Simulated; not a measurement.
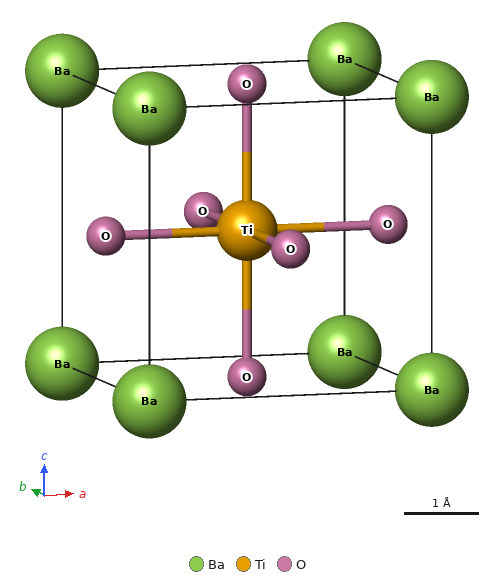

Normal modes of crystalline BaTiO₃ (a generated structure) at a fixed volume, at the zone centre. Style: ball-and-stick. Shown: the cell of the calculation, slightly off an axis. Only the shorter bonds are drawn.

Computed with DFT PBE, scalar-relativistic, plane waves, PAW.

Input
```yaml
crystal:
  lattice:
    - [4.02, 0.0, 0.0]
    - [0.0, 4.02, 0.0]
    - [0.0, 0.0, 4.02]
  atoms:
    - { symbol: Ba, position: [0.0, 0.0, 0.0] }
    - { symbol: Ti, position: [0.5, 0.5, 0.5] }
    - { symbol: O, position: [0.5, 0.5, 0.0] }
    - { symbol: O, position: [0.5, 0.0, 0.5] }
    - { symbol: O, position: [0.0, 0.5, 0.5] }
basis:
  ecutwfc: 420
kpoints:
  mp_grid: { grid: [8, 8, 8] }
hamiltonian:
  xc: pbe
scf:
  occupations: { method: fixed }
output:
  eigenvalues: true
phonons:
  method: dfpt
  dielectric: true
  rigid_motions: translations
  eigenvectors: true
```

Command:
```bash
dft run input.yaml --threads 2 --pin off --max-ram 6144MiB --backend cpu --events-out ev --progress --plain --runs-dir out
```

Frequencies are those without the non-analytic (LO–TO) term.

> Which optical modes does it have, at what frequencies, and is it stable there?

The calculation's cell holds 5 atoms, so there are 12 optical modes, in 4 levels. The optical modes span 3T₁u + T₂u. One level is unstable (imaginary frequency).

```json
{"level": "1", "symmetry": "T₁u", "frequency (cm⁻¹)": "244i", "activity": "infrared-active"}
{"level": "2", "symmetry": "T₁u", "frequency (cm⁻¹)": "164", "activity": "infrared-active"}
{"level": "3", "symmetry": "T₂u", "frequency (cm⁻¹)": "280", "activity": "silent"}
{"level": "4", "symmetry": "T₁u", "frequency (cm⁻¹)": "453", "activity": "infrared-active"}
```

The modes drawn as arrows (one member of each degenerate set):

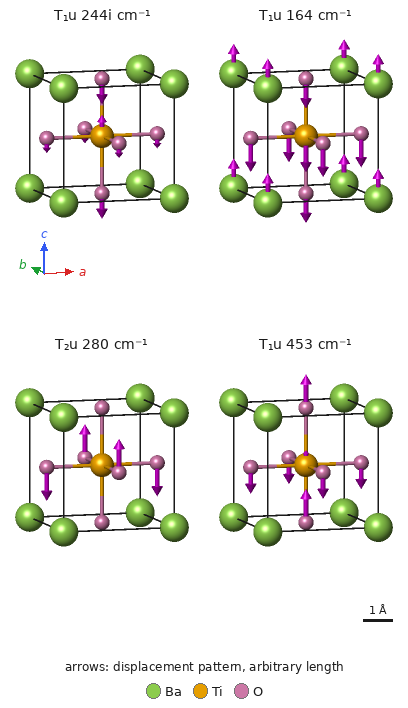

The PBE phonon run behind this needed 1.8 min (wall time) on 2 threads of virtual AMD Turin (Zen 5), with a peak memory of 1.5 GiB. The host was shared, and the program was a development build.
